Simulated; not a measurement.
A series of calculations on Si46InC48

## 1. Relaxation

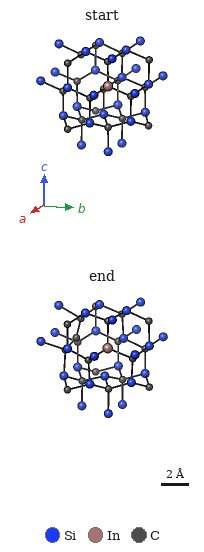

The structure of a defect cell of composition Si$_{46}$InC$_{48}$ (cell charge +1) before (top) and after (bottom) a relaxation, at one scale.

A ball-and-stick model of the atoms within 5.0 Å of the atom that moves most (axes of the cell of the calculation (origin shifted)), seen slightly off an axis.

The calculation used DFT, PBEsol, PAW, plane waves. Set-up: plane-wave cutoff 420 eV; k-point mesh 1 × 1 × 1; mesh shifted by (0.25, 0.25, 0.25); collinear spin; atoms relaxed in a fixed cell; force threshold 0.03 eV/Å; at most 80 steps.

Question: Summarise the run.

Answer: After 24 geometry steps the energy has fallen by 10.301 eV per cell of the calculation. The largest force component goes from 6.3 to 0.011 eV/Å. A C atom moves most: 2.29 Å along [0 −3 1]. Largest moves by element: C 2.29 Å, In 0.36 Å, Si 0.13 Å. The cell doesn't change. Near-neighbour distances that change, for instance: C–Si 1.891 → 3.560 Å, C–Si 1.934 → 3.573 Å, C–C 3.094 → 1.531 Å, C–C 3.069 → 1.530 Å. New near contacts form, among them: C–C (3.07 → 1.53 Å), C–C (3.08 → 1.53 Å), C–C (3.09 → 1.53 Å). Near contacts open, among them: C–In (1.89 → 3.18 Å), C–Si (1.89 → 3.56 Å), C–Si (1.93 → 3.57 Å). Among the angles between lasting bonds that change: Si–C–Si 113.3° → 102.8°, Si–C–Si 111.8° → 101.8°, C–In–C 109.6° → 100.1°. The program noted that the starting moments weren't kept. Cost: 45 s on 1 × NVIDIA GB300 Max-Q with 8 threads of Arm Neoverse-V2, peak memory 2 GiB.

Limits of the set-up: the cell is charged, on a uniform background, and energies carry no finite-size correction.

## 2. Relaxation

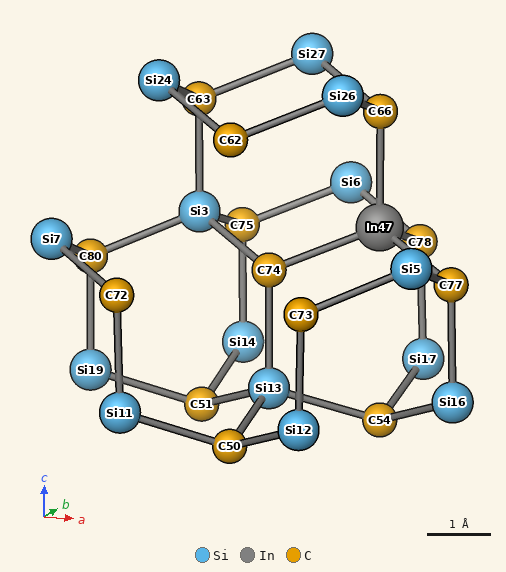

This is the input geometry for a relaxation of a defect cell of composition Si46InC48 (cell charge −1). A ball-and-stick model of the atoms within 4.2 Å of the atom that moves most (axes of the cell of the calculation (origin shifted)), seen slightly off an axis.

Method: DFT, PBEsol, PAW, plane waves.

(plane-wave cutoff 420 eV; k-point mesh 1 × 1 × 1; mesh shifted by (0.25, 0.25, 0.25); collinear spin; atoms relaxed in a fixed cell; force threshold 0.03 eV/Å; at most 80 steps)

```
Si In C
1.0
     9.23420    0.00000    0.00000
     0.00000   10.66274    0.00000
     0.00000    0.00000   10.07595
Si In C
46 1 48
Direct
  0.00193 0.00213 0.49795
  0.33559 0.99973 0.49937
  0.99816 0.49786 0.50033
  0.66848 0.00232 0.49635
  0.50138 0.25184 0.50219
  0.16518 0.74911 0.50295
  0.83643 0.24962 0.50006
  0.66709 0.49916 0.49974
  0.50170 0.75256 0.50120
  0.83279 0.75159 0.49936
  0.00104 0.16567 0.25022
  0.33079 0.16683 0.24714
  0.16419 0.41478 0.24546
  0.00010 0.67230 0.24943
  0.67049 0.16526 0.25273
  0.50295 0.41724 0.24806
  0.33469 0.66956 0.24818
  0.17085 0.91457 0.25348
  0.83365 0.41566 0.24989
  0.66678 0.66770 0.25150
  0.49905 0.91500 0.25258
  0.83291 0.91546 0.25059
  0.16758 0.08282 0.75380
  0.99859 0.33100 0.75096
  0.50012 0.08211 0.75296
  0.33693 0.33498 0.75120
  0.16823 0.58306 0.74951
  0.00265 0.83369 0.74902
  0.83360 0.08275 0.74655
  0.66816 0.33335 0.75065
  0.49777 0.58111 0.74979
  0.33303 0.83496 0.74817
  0.83294 0.58271 0.74990
  0.66363 0.83161 0.75455
  0.00095 0.00085 0.99684
  0.33071 0.00318 0.00178
  0.16653 0.24966 0.99736
  0.00235 0.49898 0.99935
  0.66548 0.99881 0.99659
  0.50286 0.24977 0.99915
  0.33441 0.50160 0.00259
  0.16209 0.75123 0.00002
  0.83348 0.24833 0.99724
  0.67042 0.50113 0.99984
  0.49715 0.75279 0.00144
  0.83149 0.74894 0.99851
  0.33107 0.49919 0.50004
  0.99746 0.99826 0.18884
  0.33734 0.00047 0.18990
  0.16477 0.25230 0.18842
  0.00042 0.50168 0.18717
  0.66259 0.99893 0.18539
  0.50023 0.25089 0.18623
  0.33100 0.49932 0.18757
  0.16168 0.74711 0.18631
  0.83178 0.24961 0.18907
  0.66815 0.49934 0.18970
  0.49971 0.75136 0.18793
  0.83164 0.74995 0.18510
  0.00016 0.99991 0.68850
  0.33145 0.00069 0.69105
  0.16838 0.24809 0.68641
  0.99611 0.50008 0.68222
  0.66649 0.00102 0.68617
  0.49821 0.25085 0.68783
  0.33310 0.49767 0.68838
  0.16968 0.75459 0.68894
  0.83264 0.25115 0.68781
  0.67182 0.50310 0.68910
  0.50054 0.75211 0.68681
  0.83362 0.75067 0.68931
  0.99593 0.16324 0.44077
  0.33581 0.16577 0.43503
  0.16484 0.41379 0.43740
  0.99947 0.67051 0.43972
  0.66799 0.16422 0.43821
  0.49984 0.41777 0.43842
  0.32911 0.66886 0.43794
  0.16541 0.91775 0.43969
  0.83360 0.41565 0.43403
  0.66643 0.66550 0.43968
  0.50163 0.91629 0.43991
  0.83514 0.91485 0.44167
  0.16917 0.08190 0.93988
  0.00341 0.33254 0.93483
  0.49889 0.08421 0.93989
  0.33284 0.33304 0.93688
  0.16817 0.58334 0.93400
  0.00419 0.83739 0.93487
  0.83298 0.08150 0.93832
  0.66673 0.33625 0.93949
  0.50036 0.58099 0.93668
  0.32828 0.82957 0.94007
  0.83358 0.58612 0.93769
  0.66518 0.83200 0.94009
```

### Where does the relaxation end?

The atom that moves furthest is C74 (0.34 Å roughly along [−2 −1 −1]). Largest moves by element: C 0.34 Å, In 0.14 Å, Si 0.07 Å. The cell doesn't change. Some distances before and after: In47–C78 1.914 → 2.180 Å, In47–C74 1.893 → 2.126 Å, In47–C77 1.889 → 2.117 Å, In47–C66 1.898 → 2.118 Å. Bond angles that change, for instance: Si3–C74–In47 108.7° → 100.2°, C54–Si13–C74 108.1° → 115.9°, Si3–C74–Si13 109.3° → 116.8°. The energy falls by 4.485 eV per cell of the calculation in 7 geometry steps. Largest force component: 6.6 eV/Å at the start, 0.0085 eV/Å at the end.

After the run, drawn alike:

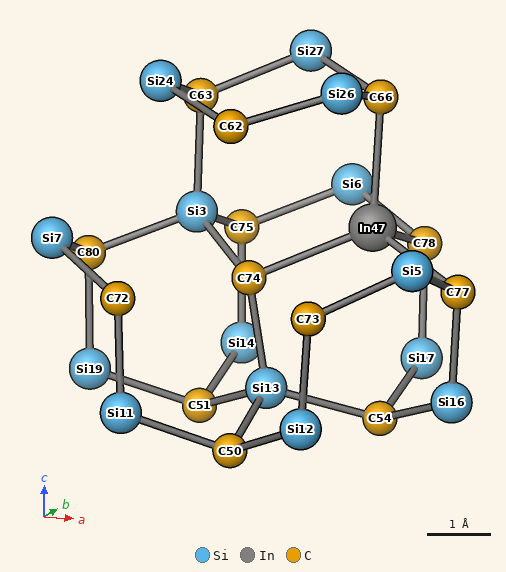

Limits of the set-up: the cell is charged, on a uniform background, and energies carry no finite-size correction.

## 3. Defect

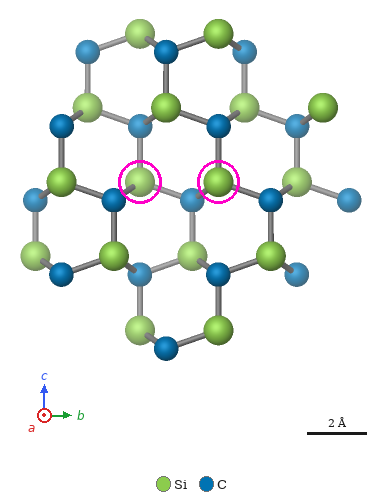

Perfect SiC. The picture is a ball-and-stick view of the atoms within 6.0 Å of one point, in a slice 4.2 Å thick across the line of sight, seen along the a axis.

Theory: DFT, PBEsol, PAW, plane waves. (plane-wave cutoff 420 eV; k-point mesh 1 × 1 × 1; mesh shifted by (0.25, 0.25, 0.25); collinear spin) Fermi-Dirac smearing of 0.01 eV. A uniform background neutralises the charged cell. The axes drawn are those of the host's conventional cell.

A silicon atom is replaced by indium and a silicon atom is taken out (a vacancy), the two sites 3.1 Å apart at the ringed places, in charge state −1. The supercell has 96 sites, and the atoms are relaxed at the host's cell.

Q: How do the neighbours respond?

A: In the host the Si atom has 4 C at 1.88 to 1.90 Å; the In atom ends with 4 C at 2.12 to 2.18 Å. Around the empty Si site the host had 4 C at 1.88 to 1.90 Å; after relaxation the nearest atoms are 4 C at 1.76 to 2.10 Å. Of the host's atoms, a carbon atom moves furthest from its site, by 0.38 Å. The In atom itself moves about 0.17 Å from where it was put, the exact value depending on how a shift of the host is counted. The cell's net moment is 2.00 μB.

The relaxed defect, seen from the same direction:

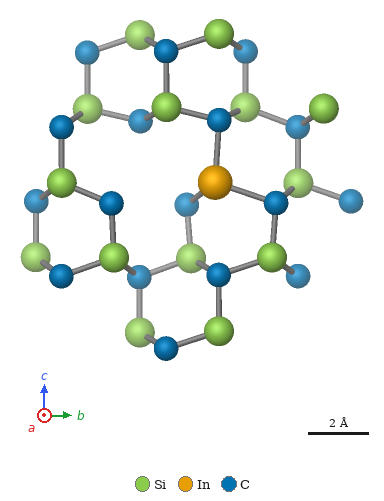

Limits of the set-up: the cell is charged, on a uniform background, and energies carry no finite-size correction.
